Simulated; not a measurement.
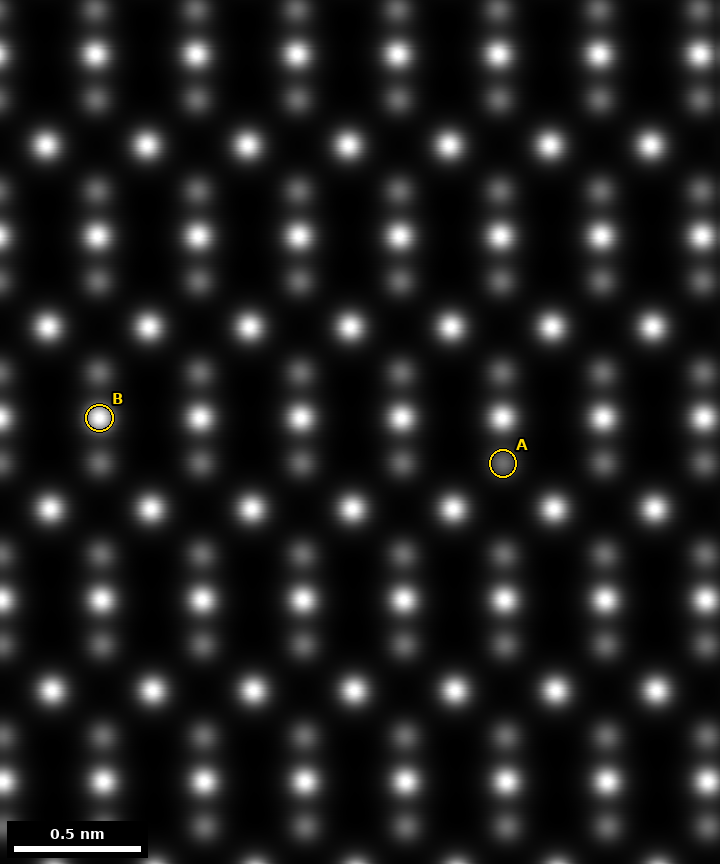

iDPC-like image of YbS (P4_2/mmc, No. 131) along [100]. Simulated as the projected potential of neutral atoms (B = 0.3 Å²) blurred by a 0.68 Å probe, the thin-sample limit of integrated differential phase contrast. A slight drift was added. Model: coordinates from a relaxation with the program, DFT PBEsol, scalar-relativistic, plane waves, PAW; the starting structure was generated, so it need not be a known form of this composition.

```cif
data_structure
_symmetry_space_group_name_H-M 'P 1'
_symmetry_Int_Tables_number 1
_cell_length_a 3.9804
_cell_length_b 3.9804
_cell_length_c 7.1824
_cell_angle_alpha 90.000
_cell_angle_beta 90.000
_cell_angle_gamma 90.000
_cell_volume 113.79
loop_
_atom_site_label
_atom_site_type_symbol
_atom_site_fract_x
_atom_site_fract_y
_atom_site_fract_z
_atom_site_occupancy
Yb1 Yb 0.00000 0.50000 0.00000 1
Yb2 Yb 0.50000 0.00000 0.50000 1
S1 S 0.00000 0.00000 0.25000 1
S2 S 0.00000 0.00000 0.75000 1
```

Question: Name the elements in each circled column.

Answer: A: S (1 S per 3.98 Å along the beam; about 40 % of the brightest peak). B: Yb (1 Yb per 3.98 Å along the beam; the brightest kind). Brightness is counted from the darkest point of the image.

Time and hardware: the PBEsol cell relaxation behind this (4 atoms in its input) took 1.7 min of wall time on 4 threads of Arm Neoverse N1, with a peak memory of 0.58 GiB. The command was `dft run input.yaml --threads 4 --pin off --max-ram 4096MiB --backend cpu --events-out ev --progress --plain --runs-dir out`. The host was shared with other jobs. The program was a development build.
